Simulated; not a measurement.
Single-point calculation, with input and output: LiYbS2 (part 2 of 2)

LiYbS2 (R-3m, 8 atoms in the cell); DFT LDA+U, scalar-relativistic, plane waves, PAW, Ueff = 5 eV on Yb atom 2 f; Ueff = 5 eV on Yb atom 6 f, spin-polarised; cutoff 420 eV, 6×6×3 k-mesh, Gaussian smearing of 0.05 eV, collinear spins. The structure was built on a prototype by a generator; it need not be a known phase. It belongs to a series of runs on one base structure; here: random orbitals: harmonics, high filling.

Geometry of the input (Å; fractional positions):
```
1.9183  1.1076  6.9643
-1.9183  1.1076  6.9643
0.0000  -4.4302  13.9286
Li 0.5000  0.5000  0.2500
Yb 0.0000  0.0000  0.0000
S  0.2667  0.2667  0.1334
S  0.7333  0.7333  0.3666
Li 0.5000  0.5000  0.7500
Yb 0.0000  0.0000  0.5000
S  0.2667  0.2667  0.6333
S  0.7333  0.7333  0.8667
```

What the program printed, continued:
```
SCF iter  41: F=—  HF=-31012.642882 eV  |F-HF|=—  |Δ(HF+E_count)|=   4.39e-7  Δρ=1.18e-5 (↑1.18e-5 ↓1.18e-5)  dr2=1.09e-7  dr2_m=2.09e-7  M=0.000 μB ∫|m|=0.003 μB  β_m=1.00  ethr=9.37e-10  ⟨swp⟩=2.0  Hψ=2557  notcnv=0  defer=121
SCF iter  42: F=—  HF=-31012.642883 eV  |F-HF|=—  |Δ(HF+E_count)|=   7.21e-7  Δρ=1.54e-5 (↑1.54e-5 ↓1.54e-5)  dr2=1.18e-6  dr2_m=1.43e-7  M=0.000 μB ∫|m|=0.002 μB  β_m=1.00  ethr=1.28e-10  ⟨swp⟩=21.4  Hψ=17742  notcnv=0  recentre
iter 43 did not close the SCF: its close was put off for a magnetic moment that had not settled (scf_convergence_deferred on its scf_iter line)
SCF iter  43: F=-31012.642883 eV  HF=-31012.642883 eV  |F-HF|=7.58e-9  |Δ(HF+E_count)|=   2.74e-7  Δρ=1.94e-6 (↑1.94e-6 ↓1.94e-6)  dr2=8.11e-9  dr2_m=3.19e-9  M=0.000 μB ∫|m|=0.001 μB  β_m=1.00  ethr=1.28e-10  ⟨swp⟩=7.9  Hψ=13374  notcnv=0
SCF iter  44: F=—  HF=-31012.642883 eV  |F-HF|=—  |Δ(HF+E_count)|=   1.24e-7  Δρ=4.81e-6 (↑4.81e-6 ↓4.81e-6)  dr2=8.88e-8  dr2_m=1.75e-8  M=0.000 μB ∫|m|=0.001 μB  β_m=1.00  ethr=1.04e-11  ⟨swp⟩=7.0  Hψ=12592  notcnv=0
iter 45 did not close the SCF: its close was put off for a magnetic moment that had not settled (scf_convergence_deferred on its scf_iter line)
SCF iter  45: F=-31012.642883 eV  HF=-31012.642883 eV  |F-HF|=3.53e-9  |Δ(HF+E_count)|=   1.10e-8  Δρ=1.76e-6 (↑1.76e-6 ↓1.76e-6)  dr2=7.78e-10  dr2_m=4.92e-9  M=0.000 μB ∫|m|=0.000 μB  β_m=0.97  ethr=1.04e-11  ⟨swp⟩=8.7  Hψ=11548  notcnv=0
iter 46 did not close the SCF: its close was put off for a magnetic moment that had not settled (scf_convergence_deferred on its scf_iter line)
SCF iter  46: F=-31012.642883 eV  HF=-31012.642883 eV  |F-HF|=1.46e-11  |Δ(HF+E_count)|=   2.30e-9  Δρ=4.29e-7 (↑4.29e-7 ↓4.29e-7)  dr2=3.84e-10  dr2_m=2.15e-10  M=0.000 μB ∫|m|=0.000 μB  β_m=0.99  ethr=1.00e-12  ⟨swp⟩=5.9  Hψ=10920  notcnv=0
SCF iter  47: F=-31012.642883 eV  HF=-31012.642883 eV  |F-HF|=1.13e-10  |Δ(HF+E_count)|=  1.13e-10  Δρ=1.27e-7 (↑1.27e-7 ↓1.27e-7)  dr2=7.11e-11  dr2_m=1.05e-11  M=0.000 μB ∫|m|=0.000 μB  ethr=1.00e-12  ⟨swp⟩=5.8  Hψ=9719  notcnv=0
WARN: the starting moments were not kept: the SCF closed with an absolute magnetisation of 1.4e-5 μB, where they sum to 2 μB in size (2 sites). That is at most 0.1 of that sum. Measured as dr2_m measures the in/out step, that magnetisation stands 8.7e-11 eV from none, at or under the dr2_threshold of 1.0e-7 eV: it is no larger than a step whose dr2_m would equal this threshold. The system may hold no moment; this SCF shows only that its start led to no more than that. To try another start: raise the starting moments (crystal.atoms[].spin, magnetization.per_species, magnetization.initial_magnetization, or on a non-collinear deck that types none of these the spinor_matrix: blocks that start its atoms; where the total moment is fixed, keep their sum and leave initial_magnetization as it is; typed ones take the place of any that the run laid by itself, positive ones on a crystal's lanthanoids without a Hubbard term where scf.initial_density.shell_occupations: [] is typed) or, if the notice of its spin-set hold's release reads "site moments contracting" or "site moments show no strong build", lengthen the hold (scf.mixing.spin_hold: { on: { confirm: 4 } }). Each may lead to a state that holds a moment. A second SCF, from the converged charge density, with the starting moments and any scf.initial_density.shell_occupations laid on it anew, would have followed, and was not run: the deck does not ask for one (magnetization.retry_lost_moments is false, the default). To let it run, set magnetization.retry_lost_moments: true and run the deck again, where that key's refused combinations let it; where memory then withholds it, that run's warning says so.
WARN: hamiltonian.hubbard: on 2 of 4 specified blocks the occupation matrix of this SCF's result fails the test of the specified filling. At site 1 ↓ (sites count from 0 in the list of atoms of the cell that this SCF solves) the least filled combination of the orbitals specified full has occupation 0.897, and the fullest combination of the orbitals specified empty has occupation 0.997; the filling counts as kept where the first is at least 0.75 and exceeds the second by more than 0.25. The same holds at site 5 ↑. The state of this SCF's result may not hold the specified filling, though these bounds can also misjudge a state that does. This warning does not say which state is lower in energy, or whether the specified filling is a self-consistent state at all; see hamiltonian.hubbard.sites[].starting_ns, Limitations, and scf.initial_density.shell_occupations in the input reference
The SCF converged. Along the directions that its mixing steps explored, a Ritz value of the dielectric operator 1 − χ₀K read negative at each of the last 4 readings (its real part and the size of its imaginary part sum to between -1.1 and -1.1).
SCF 1 converged in 47 iterations: F = -31012.642883 eV  dr2 = 7.11e-11
  greatest PAW one-centre occupation: 1.000 electrons in one spin orbital (limit 2), on the Li atom at site 4 (counted from 0), in its partial waves of l = 0
```

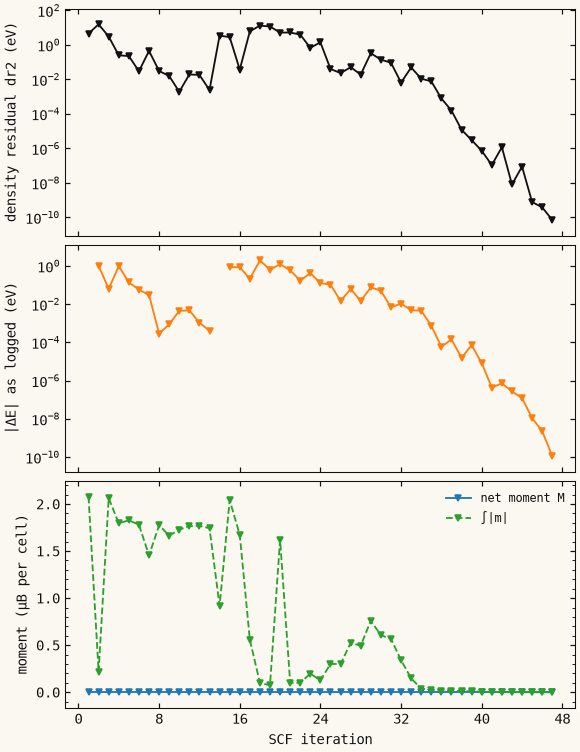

Figure 1. Convergence of the self-consistent field: density residual dr2, size of the energy change and magnetic moment against the SCF iteration. The residual falls unevenly and jumps up by a factor of two or more 12 times on the way down. The net moment stays at 0.0 μB per cell, and ∫|m| falls to zero.

```
No search for a lower state was made along the close's negative reading: the deck asks for none (scf.lower_state_search: off) (following: asked_to_warn; scf.lower_state_search in the input reference).
SCF converged after 47 iterations
Magnetization: 0.0000 μB (39.0000 up, 39.0000 down)
Absolute magnetization: 0.0000 μB (∫|ρ↑−ρ↓|, with the PAW one-centre terms)
Spin contamination: 0.0000 ħ² per cell (⟨S²⟩ above its minimum at these occupations)
Per-site moments (μB) at R_I (Å): [(-4.324967568344631e-17, 1.25624536793823), (4.00111279560417e-6, 1.0792063352339245), (8.531743274902631e-7, 1.0792063352339247), (-8.531743274870559e-7, 1.0792063352339245), (4.324963192383441e-17, 1.25624536793823), (-4.00111279560417e-6, 1.0792063352339247), (-8.531743274902627e-7, 1.0792063352339245), (8.531743274870564e-7, 1.0792063352339247)]
Free energy (F): -31012.642883 eV
Harris-Foulkes:  -31012.642883 eV  (|F-HF|=1.13e-10)
Internal energy: -31012.636054 eV  (E = F + TS)
E sigma→0 (E₀):  -31012.639468 eV
Entropy (-TS):   -0.006829 eV (-0.854 meV/atom)
Fermi energy:    5.695344 eV
--- Per-component energies (eV) ---
  E_band       = -355.102746
  E_kinetic    = 1201.776822
  E_local      = -17688.715612  (includes V_loc(G=0)·N_el)
  E_nonlocal   = 1145.639613
  E_hartree    = 7826.202746
  E_xc         = -739.084140
  E_vxc        = -796.278407  (∫ρ·V_xc dr)
  E_hubbard    = 1.628982  (on-site DFT+U / exact-exchange correction)
  E_vhub       = -64.986244  (the Hubbard potential's part of the band-sum identity)
  E_paw        = -16540.322880  (= ΣΔE_a)
  E_vpaw       = 195.056609  (= ΣTr[D̂ρ^β])
  E_aug_tail   = 0.000049  (compensation charges beyond the density's cutoff)
  E_ewald      = -6224.741954
  E_core_change = 4.980321  (= ΣΔE_core)
  E_smearing   = -0.006829  (= −TS)
  E_closure    = 0.000000  (closes the sum)
  Σ components = -31012.642883   (vs F -31012.642883, Δ=0.00e0)
--- Specified on-site occupations, and those of the state reported ---
  electrons in the specified blocks: 25.2600 specified, 27.2977 found
  site 1 (l=f) ↓: largest change of an orbital's occupation 0.9775; electrons 5.8400 specified, 6.8244 found; spectral distance 0.8788
  site 5 (l=f) ↑: largest change of an orbital's occupation 0.9775; electrons 5.8400 specified, 6.8244 found; spectral distance 0.8788
  site 5 (l=f) ↓: largest change of an orbital's occupation 0.0730; electrons 6.7900 specified, 6.8244 found; spectral distance 0.0919
  site 1 (l=f) ↑: largest change of an orbital's occupation 0.0730; electrons 6.7900 specified, 6.8244 found; spectral distance 0.0919
--- Forces (eV/Å), atoms counted from 1 ---
  atom   1  Li     0.00000000     0.00000000    -0.00000000
  atom   2  Yb     0.00000000     0.00000000     0.00000000
  atom   3  S      0.00000000     0.00000007    -1.27144063
  atom   4  S      0.00000000    -0.00000007     1.27144063
  atom   5  Li     0.00000000    -0.00000000     0.00000000
  atom   6  Yb     0.00000000     0.00000000     0.00000000
  atom   7  S      0.00000000     0.00000007    -1.27144063
  atom   8  S      0.00000000    -0.00000007     1.27144063
  max |Σ_I F_I| component: 0.00e0 eV/Å
--- Stress (GPa, compression-positive) ---
        0.750057       0.000000       0.000000
        0.000000       0.750061      -0.000002
        0.000000      -0.000001      -4.394830
  P = ⅓ Tr σ = -0.9649 GPa (-9.649 kbar)
--- Band table (eV; the first three rows and the last of 68) ---
  k-point 0 ↑: bands = ["-43.7305", "-43.7219", "-39.5524", "-39.5518", "-16.3832", "-16.2027", "-16.1233", "-16.1162", "-16.0586", "-16.0586", "-6.2988", "-5.4590", "-5.1005", "-4.9751", "2.0880", "2.0927", "3.3980", "3.7551", "4.0428", "4.0566", "4.0566", "4.1752", "4.1826", "4.2101", "4.2970", "4.2970", "4.5709", "4.6198", "4.6297", "4.6356", "4.6356", "4.6628", "4.6846", "4.7186", "4.8686", "5.2598", "5.5131", "5.9175", "6.2598", "6.2598", "8.9349", "9.2285", "10.4729", "10.4729", "10.6809", "10.7251", "11.4025", "11.6675"]
  k-point 1 ↑: bands = ["-43.7283", "-43.7241", "-39.5523", "-39.5519", "-16.3057", "-16.1823", "-16.1423", "-16.1378", "-16.1072", "-16.0749", "-6.0359", "-5.5468", "-5.1579", "-5.1453", "2.3859", "2.5818", "3.2567", "3.4249", "3.4660", "4.0029", "4.0608", "4.0979", "4.2799", "4.3008", "4.3704", "4.4805", "4.5983", "4.6228", "4.6363", "4.6552", "4.6713", "4.7025", "4.7424", "4.7549", "4.8418", "5.3778", "5.5365", "5.5611", "5.9296", "5.9926", "9.4356", "9.4762", "10.0506", "10.2429", "11.1103", "11.2370", "11.4999", "11.8062"]
  k-point 2 ↑: bands = ["-43.7283", "-43.7220", "-39.5523", "-39.5518", "-16.3400", "-16.1823", "-16.1690", "-16.1423", "-16.1163", "-16.0749", "-6.0359", "-5.3473", "-5.1453", "-5.0934", "2.3859", "2.4603", "3.1688", "3.4660", "3.7688", "3.8527", "4.0029", "4.0608", "4.1590", "4.3008", "4.3411", "4.4805", "4.5936", "4.6228", "4.6363", "4.6663", "4.6713", "4.7025", "4.7220", "4.7557", "4.8692", "5.0317", "5.2793", "5.3778", "5.9296", "5.9926", "9.4762", "9.9237", "10.0506", "10.4089", "11.1103", "11.2370", "11.3864", "11.4999"]
  k-point 33 ↓: bands = ["-43.7283", "-43.7241", "-39.5523", "-39.5519", "-16.3057", "-16.1825", "-16.1423", "-16.1378", "-16.1072", "-16.0749", "-5.9931", "-5.5093", "-5.2051", "-5.1985", "2.5143", "2.8618", "3.0355", "3.1140", "3.7687", "4.0375", "4.0732", "4.1075", "4.2928", "4.2967", "4.4101", "4.4799", "4.5988", "4.6194", "4.6229", "4.6471", "4.6669", "4.7053", "4.7273", "4.7522", "4.8734", "5.3835", "5.5095", "5.5534", "5.6311", "5.9087", "8.9000", "9.5734", "10.1013", "10.3593", "11.1310", "11.2049", "11.3523", "11.8859"]
Occupation matrices written to [file]
--- Löwdin populations: 8 sites ---
  site symbol       q [e]    m [muB]
     0     Li      2.2645     0.0000
     1     Yb     24.1793     0.0000
     2      S      6.2189     0.0000
     3      S      6.2189    -0.0000
     4     Li      2.2645     0.0000
     5     Yb     24.1793    -0.0000
     6      S      6.2189    -0.0000
     7      S      6.2189     0.0000
  spilling = 0.003034 (of n_electrons = 78.000000)
--- Occupation matrices: 2 shells (run DFT+U table (all-electron-ortho-atomic); ε = 4.15e-4) ---
  Yb1 f_4F: site group D3d (-3m); on the run's cell C2h (2/m)
  Yb1 f_4F up     Tr n = 6.8244  λ = 0.897 0.968 0.968 0.997 0.998 0.998 0.999  [y(3x2-y2) 0.54 (T1u 1.00) A2u(1.00)/Bu(1.00) | 2× xyz 0.44 (T1u 1.00) Eu(1.00)/Au(0.50) | 3× x(x2-3y2) 0.33 (T2u 1.00) Eu(0.67)/Au(0.67) | z3 0.54 (A2u 1.00) A2u(1.00)/Bu(1.00)]
  Yb1 f_4F dn     Tr n = 6.8244  λ = 0.897 0.968 0.968 0.997 0.998 0.998 0.999  [y(3x2-y2) 0.54 (T1u 1.00) A2u(1.00)/Bu(1.00) | 2× z(x2-y2) 0.44 (T1u 1.00) Eu(1.00)/Au(0.50) | 3× x(x2-3y2) 0.33 (T2u 1.00) Eu(0.67)/Au(0.67) | z3 0.54 (A2u 1.00) A2u(1.00)/Bu(1.00)]
  specified occupation → Yb1 f_4F up: matrix, ‖Δ‖_F = 0.0919, Tr Δ = -0.0344, displaced = 0.0943, d_λ = 0.0919; orbital distance = 0.0000
  specified occupation → Yb1 f_4F dn: matrix, ‖Δ‖_F = 0.9814, Tr Δ = -0.9844, displaced = 0.5693, d_λ = 0.8788; orbital distance = 1.4142
  Yb5 f_4F: site group D3d (-3m); on the run's cell C2h (2/m)
  Yb5 f_4F up     Tr n = 6.8244  λ = 0.897 0.968 0.968 0.997 0.998 0.998 0.999  [y(3x2-y2) 0.54 (T1u 1.00) A2u(1.00)/Bu(1.00) | 2× z(x2-y2) 0.44 (T1u 1.00) Eu(1.00)/Au(0.50) | 3× x(x2-3y2) 0.33 (T2u 1.00) Eu(0.67)/Au(0.67) | z3 0.54 (A2u 1.00) A2u(1.00)/Bu(1.00)]
  Yb5 f_4F dn     Tr n = 6.8244  λ = 0.897 0.968 0.968 0.997 0.998 0.998 0.999  [y(3x2-y2) 0.54 (T1u 1.00) A2u(1.00)/Bu(1.00) | 2× xyz 0.44 (T1u 1.00) Eu(1.00)/Au(0.50) | 3× x(x2-3y2) 0.33 (T2u 1.00) Eu(0.67)/Au(0.67) | z3 0.54 (A2u 1.00) A2u(1.00)/Bu(1.00)]
  specified occupation → Yb5 f_4F up: matrix, ‖Δ‖_F = 0.9814, Tr Δ = -0.9844, displaced = 0.5693, d_λ = 0.8788; orbital distance = 1.4142
  specified occupation → Yb5 f_4F dn: matrix, ‖Δ‖_F = 0.0919, Tr Δ = -0.0344, displaced = 0.0943, d_λ = 0.0919; orbital distance = 0.0000
  Tr n, λ and their labels are of the run-group-symmetrised matrices; stabiliser: 16 of 16 elements of G0×{1,Θ} (closed), max defect 8.1e-6 at τ = 8.8e-5
```

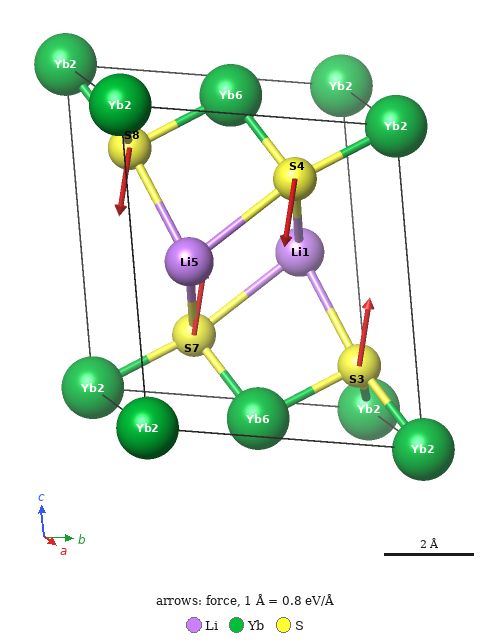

Figure 2. Forces on the atoms as red arrows (ball-and-stick view of the reduced cell, seen slightly off an axis; atoms are numbered from 1 in the order of the input). The largest act on all 4 S atoms (1.27 eV/Å). The geometry is not a stationary point of this energy.

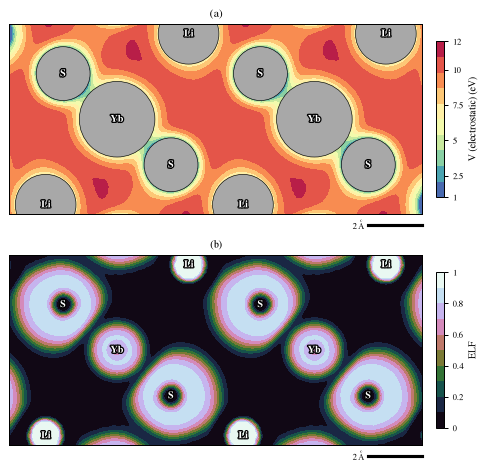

Figure 3. (a) electrostatic potential (local pseudopotential plus Hartree) felt by an electron; (b) ELF on the (11̄0) plane of the calculation cell. Grey discs, where drawn, cover atomic cores. Yb–S (2.62 Å): the ELF is about 0.25 at the midpoint; a polar contact without a shared pair, in a metal. The strong features right at Li and Yb lie inside the PAW spheres (semicore, d or f shells) and say nothing about bonding. Outside the cores the potential energy rises away from the atoms and is highest about 2.1 Å from the nearest atoms; outside the discs it spans about 10 eV, and its zero is arbitrary. The plotted fields are those of the smooth pseudo-waves, so they aren't physical inside the PAW spheres.

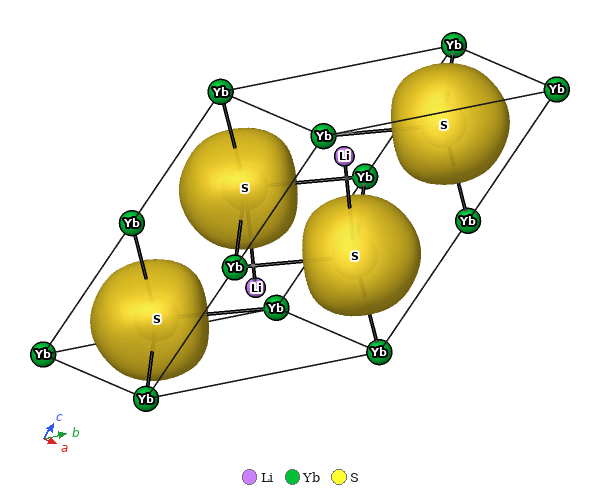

Figure 4. Isosurface of the electron localisation function at 0.65 (yellow), seen slightly off an axis. Only the valence region is drawn (cores and ρ < 0.01 e/Å³ removed). Sticks mark near contacts. The outline is the calculation cell. Profiles from the grid: Yb–S (2.62 Å): the ELF is about 0.25 at the midpoint (a polar contact without a shared pair, in a metal).

Summary:

- outcome: converged
- space group (tolerance 0.01 Å): R-3m (166)
- electrons treated: 78
- free energy: −31012.6429 eV
- Fermi energy: 5.695 eV
- gap on the k-point mesh: none (metallic)
- net moment of the cell: 0.00 μB
- integrated absolute moment: 0.00 μB
- pressure: −0.96 GPa
- largest force (length of the vector): 1.271 eV/Å
- wall time: 30 s (CPU time 3.7 min)
- peak memory: 1.2 GiB

Remarks:

The electronic state found may not be the lowest one. The program warns: a screening estimate came out negative during mixing; starting moments were lost or changed; the typed occupations were not kept. DFT+U on an f shell has many self-consistent states, and spin–orbit coupling is left out here.

Hardware: 8 threads of Arm Neoverse N1. The host was shared, and the program was a development build.
